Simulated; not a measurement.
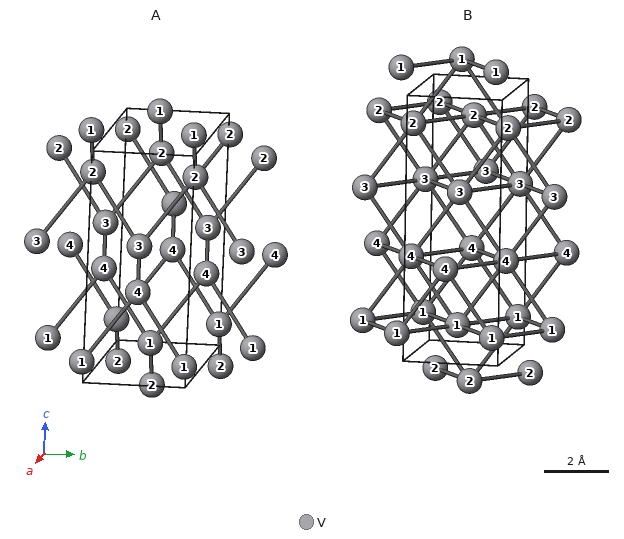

Two geometries of a crystal of V (built on the F_12 type) (coarse preliminary run), drawn at one scale. One is the start of a relaxation, the other its converged end. Style: ball-and-stick. Shown: the conventional cell (2 times the calculation's cell), slightly off an axis. Lengths and directions refer to the drawn axes.

All numbers below come from DFT PBE, scalar-relativistic, plane waves, PAW. Set-up: plane-wave cutoff 420 eV; k-point mesh 6 × 6 × 4; occupations gaussian; smearing width 0.1 eV; no spin polarisation; cell and atoms relaxed; force threshold 0.04 eV/Å; at most 70 steps.

Q: Which of the two is the end point?

A: Structure B is the relaxed one. Case: F type (C2/m, No. 12). The largest moves relative to the cell, 1.09 Å, are those of V3 and V4. V4 goes roughly along +a. The volume changes by −16.3 %, with a 5.507 → 4.190 Å (−23.9 %), b 3.284 → 3.039 Å (−7.5 %), c 7.293 → 8.475 Å (+16.2 %), β 102.2° → 89.8°. Near-neighbour distances that change, for instance: V1–V2 5.447 → 2.974 Å, V3–V4 5.445 → 2.985 Å, V1–V2 (another image) 1.442 → 2.986 Å, V3–V4 (another image) 1.448 → 2.974 Å. New near contacts form: V1–V1 (3.21 → 2.59 Å), V1–V2 (another periodic image) (3.31 → 2.61 Å), V2–V2 (3.21 → 2.59 Å), V3–V3 (3.21 → 2.59 Å). Near contacts open: V1–V2 (1.44 → 2.99 Å), V3–V4 (1.45 → 2.97 Å). The space group, which depends on the tolerance, stays C2/m (No. 12). After 27 accepted moves (34 points after the start) the energy has fallen by 2776 meV per atom. Largest force component: 35 eV/Å at the start, 0.0008 eV/Å at the end. The pressure goes from 81.70 to 0.04 GPa. The line search rejected the trial steps at points 14, 23, 29, 30, 32 of the run, counted from 0. The SCF was repeated twice at an unchanged geometry on a basis and grid sized afresh for the cell, which shifted the energy by 3.4 meV per atom at most.

Cost: the PBE cell relaxation behind this (4 atoms in its input) took 25 s on 4 threads (processor not recorded). The program was a development build.
